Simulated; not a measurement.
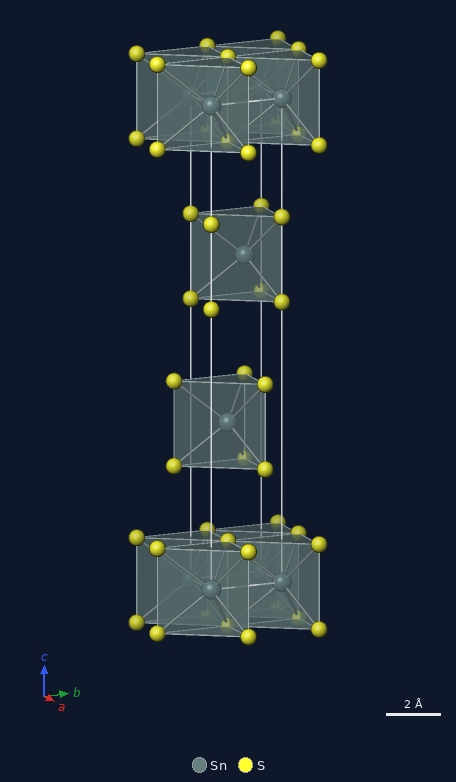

Fig. 1: The structure (polyhedral view of the cell 3 times as large as that of the calculation, set on its symmetry axes, seen slightly off an axis; polyhedra are completed across the faces of the cell).

**Single-point calculation, with input and output: SnS$_{2}$**

SnS$_{2}$ (R3m, 3 atoms in the cell), computed with DFT, PBE, plane waves, PAW, no spin polarisation.

The structure was built on a prototype by a generator. The geometry comes from this level: r2scan-rvv10. It belongs to a series of runs on one base structure; here: scf.occupations = fermi_dirac 0.05. Figures and captions count atoms from 1; the log counts them from 0 in places.

The input:
```yaml
crystal:
  lattice:
    - [1.7895413988, 1.0331922083, 6.0811431723]
    - [-1.7895413988, 1.0331922083, 6.0811431723]
    - [0.0, -2.0663844167, 6.0811431723]
  atoms:
    - { symbol: Sn, position: [1.6245e-06, 1.6245e-06, 1.6245e-06] }
    - { symbol: S, position: [0.4211326501, 0.4211326501, 0.4211326501] }
    - { symbol: S, position: [0.2455323921, 0.2455323921, 0.2455323921] }
kpoints:
  mp_grid: { grid: [6, 6, 6] }
hamiltonian:
  xc: pbe
scf:
  occupations: { method: fermi_dirac, width: 0.05 }
  n_extra_bands: 4
output:
  forces: true
  stress: true
  eigenvalues: true
```

Launched with:
```bash
dft run input.yaml --threads 4 --pin off --max-ram 3686MiB --backend cpu --events-out ev --progress --plain --runs-dir out
```

Log:
```
basis.fft_grid_basis auto: the FFT boxes are laid along the combinations [[1, 0, -1], [0, 1, -1], [0, 0, 1]] of the cell's own vectors, 3.579, 3.579 and 6.423 Å long. The dense box has 24×24×45 points. Along the cell's own vectors, as sized, it would have 45×45×45, 3.52 times as many. Of the 6 symmetry operations that the crystal satisfies within crystal.symmetry.tolerance (time reversal apart; of a slab, those that keep its plane) the dense box along the cell's own vectors carries 6, and the one as laid loses 4 of those. basis.fft_grid_basis: typed keeps the cell's own vectors: state it where this run's energies or levels are differenced outside the engine with another run's, or held beside a run that keeps those vectors.
scf.n_extra_bands = 4 over 13 filled bands (N_el = 26.0): the run solves 17 bands
Engine: dft, aarch64-unknown-linux-gnu
Pseudopotentials: kind: paw
Pseudopotential: Sn, paw, valence charge 14, recommended cutoff 420 eV (normal), Sn.paw
Pseudopotential: S, paw, valence charge 6, recommended cutoff 420 eV (normal), S.paw
Functional definition: PBE
  parameter kappa = 0.804
  parameter beta = 0.06672455060314922
  exchange = pbe_x(kappa = kappa, mu = beta*pi^2/3)
  correlation = pbe_c(beta = beta)
Crystal: 3 atoms, lattice volume = 67.462 Å³
Basis set: ecut = 420 eV, 1293 PW (Γ), FFT grids on a1−a3, a2−a3, a3, exchange–correlation on 48×48×90 points (8 copies of the dense FFT grid, shifted against one another)
Bands: 17, of which v1, the nominal top of the filled ones, is band 13 counted from 1 (12 counted from 0)
Symmetry: 6 space group operations
Space group: R3m (ITA 160), of the structure as read, at distance tolerance 4.1e-5 Å
k-points: 32 of 216 (time reversal used)
Non-local potential: Sn, projectors of the file, l = 0: 2, l = 1: 2, l = 2: 2, l = 3: 2
Non-local potential: S, projectors of the file, l = 0: 2, l = 1: 2, l = 2: 2
PAW form: soft (Blöchl's): semilocal exchange-correlation on the pseudo side does not see the compensation charge
PAW one-centre angular grid: Sn, 590 points (default); XC on 64 Gauss nodes
PAW one-centre angular grid: S, 110 points (default); XC on 64 Gauss nodes
Initial density: superposition of atomic densities (neutral atoms: chi_scale 0, normalization atom), corrected by the library's trained network
Initial wavefunctions: pseudopotential atomic-orbital guess
Functional: x = pbe(κ = 0.804, μ = 0.2195149727645171), c = pbe(β = 0.06672455060314922)
SCF iter   1: F=—  HF=-7828.585603 eV  |F-HF|=—  |Δ(HF+E_count)|=         —  Δρ=2.74e-3  dr2=5.85e-3  ethr=1.77e-3  ⟨swp⟩=6.0  Hψ=3144  notcnv=0
preconditioner: auto → none  [insulator: Δε(μ)=0.557 eV  Ē_g=15.579 eV  σ=0.050 eV  W_gap=0.99  n_scr=16 (ndim 8)  ℏωp=23.1 eV  f_vac=0.016  D(μ)=0.01/eV (n_scr^D=0)  ε∞_Penn≈3.2]
SCF iter   2: F=—  HF=-7828.585317 eV  |F-HF|=—  |Δ(HF+E_count)|=   2.86e-4  Δρ=1.33e-3  dr2=2.34e-3  ethr=2.25e-5  ⟨swp⟩=2.2  Hψ=1155  notcnv=0
SCF iter   3: F=—  HF=-7828.585181 eV  |F-HF|=—  |Δ(HF+E_count)|=   1.37e-4  Δρ=7.24e-4  dr2=3.33e-4  ethr=9.01e-6  ⟨swp⟩=2.0  Hψ=713  notcnv=0
SCF iter   4: F=—  HF=-7828.585375 eV  |F-HF|=—  |Δ(HF+E_count)|=   1.94e-4  Δρ=3.48e-4  dr2=4.28e-5  ethr=1.28e-6  ⟨swp⟩=2.2  Hψ=711  notcnv=0
SCF iter   5: F=—  HF=-7828.585465 eV  |F-HF|=—  |Δ(HF+E_count)|=   9.04e-5  Δρ=7.22e-5  dr2=3.86e-6  ethr=1.65e-7  ⟨swp⟩=2.0  Hψ=794  notcnv=0
SCF iter   6: F=—  HF=-7828.585468 eV  |F-HF|=—  |Δ(HF+E_count)|=   2.65e-6  Δρ=2.61e-5  dr2=8.82e-7  ethr=1.49e-8  ⟨swp⟩=2.0  Hψ=748  notcnv=0
SCF iter   7: F=-7828.585468 eV  HF=-7828.585468 eV  |F-HF|=7.46e-9  |Δ(HF+E_count)|=   2.38e-9  Δρ=5.61e-6  dr2=3.16e-8  ethr=3.85e-10  ⟨swp⟩=3.2  Hψ=2165  notcnv=0
SCF 1 converged in 7 iterations: F = -7828.585468 eV  dr2 = 3.16e-8
  greatest PAW one-centre occupation: 0.993 electrons in one spin orbital (limit 2), on the Sn atom at site 0 (counted from 0), in its partial waves of l = 2
```

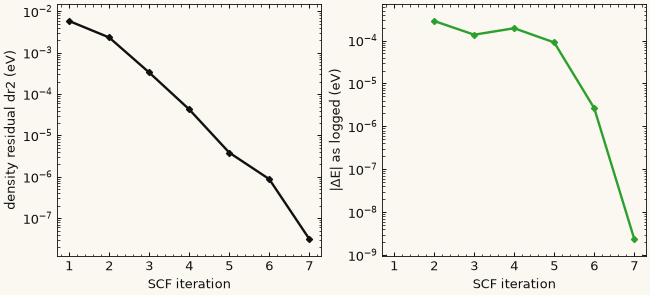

Fig. 2: Convergence of the self-consistent field: density residual dr2 and size of the energy change against the SCF iteration. The residual falls at every step.

```
SCF converged after 7 iterations
Free energy (F): -7828.585468 eV
Harris-Foulkes:  -7828.585468 eV  (|F-HF|=7.46e-9)
Internal energy: -7828.585295 eV  (E = F + TS)
E sigma→0 (E₀):  -7828.585381 eV
Entropy (-TS):   -0.000173 eV (-0.058 meV/atom)
Fermi energy:    7.462367 eV
--- Per-component energies (eV) ---
  E_band       = -114.945795
  E_kinetic    = 400.420315
  E_local      = -1555.200965  (includes V_loc(G=0)·N_el)
  E_nonlocal   = 26.973730
  E_hartree    = 827.648158
  E_xc         = -574.698248
  E_vxc        = -268.668337  (∫ρ·V_xc dr)
  E_paw        = -5342.433654  (= ΣΔE_a)
  E_vpaw       = -373.767431  (= ΣTr[D̂ρ^β])
  E_aug_tail   = 0.000003  (compensation charges beyond the density's cutoff)
  E_ewald      = -1611.294634
  E_smearing   = -0.000173  (= −TS)
  E_closure    = -0.000000  (closes the sum)
  Σ components = -7828.585468   (vs F -7828.585468, Δ=0.00e0)
--- Forces (eV/Å), atoms counted from 1 ---
  atom   1  Sn    -0.00000000     0.00000000    -0.00187369
  atom   2  S      0.00000000    -0.00000000     0.21875448
  atom   3  S     -0.00000000     0.00000000    -0.21697194
  max |Σ_I F_I| component: 9.12e-5 eV/Å
--- Stress (GPa, compression-positive) ---
        2.983956       0.000000       0.000000
        0.000000       2.983956       0.000000
        0.000000       0.000000       2.975739
  P = ⅓ Tr σ = 2.9812 GPa (29.812 kbar)
--- Band table (eV; the first three rows and the last of 32) ---
  k-point 0: bands = ["-14.4378", "-14.4378", "-14.3463", "-14.3243", "-14.3243", "-7.0718", "-5.0763", "0.4702", "6.2306", "6.2306", "6.5567", "6.8576", "6.8576", "7.7284", "12.0125", "12.1243", "12.1243"]
  k-point 1: bands = ["-14.4456", "-14.4152", "-14.3449", "-14.3323", "-14.3280", "-6.7511", "-4.8548", "0.6387", "4.2490", "5.3568", "5.7717", "6.6507", "6.9996", "8.8841", "11.1278", "12.6434", "12.7259"]
  k-point 2: bands = ["-14.4638", "-14.3851", "-14.3694", "-14.3355", "-14.3022", "-5.9246", "-4.3521", "0.3339", "2.7912", "3.7333", "5.0506", "6.2795", "6.9288", "8.3374", "10.0900", "12.2959", "13.1018"]
  k-point 31: bands = ["-14.4379", "-14.4379", "-14.3462", "-14.3243", "-14.3243", "-6.8745", "-5.5016", "1.5505", "4.5499", "6.1017", "6.1017", "7.0386", "7.0386", "8.8339", "11.6962", "12.0371", "12.0371"]
```

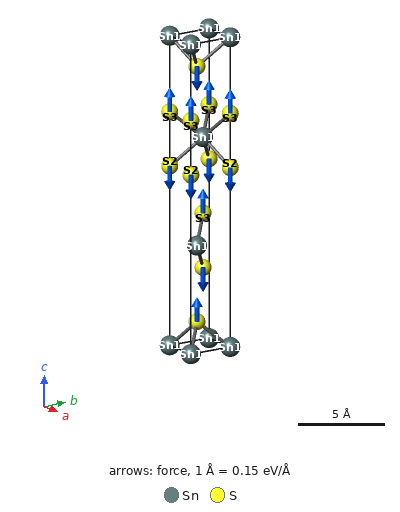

Fig. 3: Forces on the atoms as blue arrows (ball-and-stick view of the cell 3 times as large as that of the calculation, set on its symmetry axes, seen slightly off an axis; atoms are numbered from 1 in the order of the input); the smallest are left out. The largest act on S2, S3 (0.22 eV/Å). The geometry is not a stationary point of this energy.

Key numbers:

| quantity | value |
| --- | --- |
| outcome | converged |
| space group (tolerance 0.01 Å) | R3m (160) |
| electrons treated | 26 |
| free energy | −7828.5855 eV |
| Fermi energy | 7.462 eV |
| band gap | 0.55 eV |
| pressure | 2.98 GPa |
| largest force (length of the vector) | 0.219 eV/Å |
| hardware | 4 threads of Arm Neoverse N1, 16 GiB of memory available, shared host |
| wall time | 1.8 s (CPU time 6.5 s) |
| peak memory | 0.36 GiB |

Settings chosen away from the usual ones: scf.occupations = fermi_dirac 0.05.
